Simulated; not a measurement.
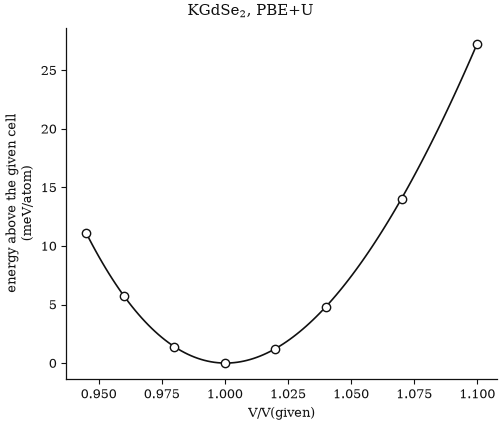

The plot gives the computed energy above the given cell against V/V(given) for KGdSe₂, space group R-3m (No. 166) (cell built by us, not taken from a database).

Starting cell:
```
CELL_PARAMETERS angstrom
2.13137 1.23055 7.68483
-2.13137 1.23055 7.68483
0.00000 -2.46110 7.68483
ATOMIC_POSITIONS crystal
K 0.50000 0.50000 0.50000
Gd 0.00000 0.00000 0.00000
Se 0.26430 0.26430 0.26430
Se 0.73570 0.73570 0.73570
```

Calculation: plane-wave density functional theory, PAW datasets, Gaussian smearing 0.05 eV: equation of state, the given cell scaled in volume with shape and atoms relaxed at each volume; third-order Birch-Murnaghan fit. Level: PBE, collinear spin. Hubbard U_eff: Gd 6 eV. The state reached is ferromagnetic.

| setting | value |
| --- | --- |
| PAW set | soft_2 |
| wave cutoff | 420 eV |
| k mesh | 6×6×6 |
| symmetry use | detected |

V(given) is 30.23 Å³/atom.

From this curve and the settings, what does the calculation give for the pressure, largest site moment and gap on the k mesh at the same points?

The pressure falls from 2.262 GPa at V/V(given) 0.945 to −2.660 GPa at 1.100, and changes sign near 1.000. The largest site moment rises from 7.007 μB at V/V(given) 0.945 to 7.022 μB at 1.100. The gap on the k mesh stays open and runs from 1.547 eV at V/V(given) 0.945 to 1.843 eV at 1.100.

```json
{"V/V(given)": "0.945", "pressure (GPa)": "2.262", "largest site moment (μB)": "7.007", "gap on the k mesh (eV)": "1.547"}
{"V/V(given)": "0.960", "pressure (GPa)": "1.585", "largest site moment (μB)": "7.009", "gap on the k mesh (eV)": "1.584"}
{"V/V(given)": "0.980", "pressure (GPa)": "0.748", "largest site moment (μB)": "7.011", "gap on the k mesh (eV)": "1.631"}
{"V/V(given)": "1.000", "pressure (GPa)": "0.011", "largest site moment (μB)": "7.013", "gap on the k mesh (eV)": "1.674"}
{"V/V(given)": "1.020", "pressure (GPa)": "-0.652", "largest site moment (μB)": "7.015", "gap on the k mesh (eV)": "1.715"}
{"V/V(given)": "1.040", "pressure (GPa)": "-1.240", "largest site moment (μB)": "7.017", "gap on the k mesh (eV)": "1.751"}
{"V/V(given)": "1.070", "pressure (GPa)": "-2.011", "largest site moment (μB)": "7.020", "gap on the k mesh (eV)": "1.800"}
{"V/V(given)": "1.100", "pressure (GPa)": "-2.660", "largest site moment (μB)": "7.022", "gap on the k mesh (eV)": "1.843"}
```

Caveats: not tested for a lower state; state of the open shells carried from another run.

Timing: 8 of the runs behind this (inputs of 4 atoms) took 48 to 60 s of wall time each (median 56 s), on 2 threads of Arm Neoverse V2. Launch command: `dft run input.yaml --threads 2 --pin off --max-ram 2662MiB --backend cpu --events-out ev --progress --plain --runs-dir out`. The hosts were shared, and the program was a development build.
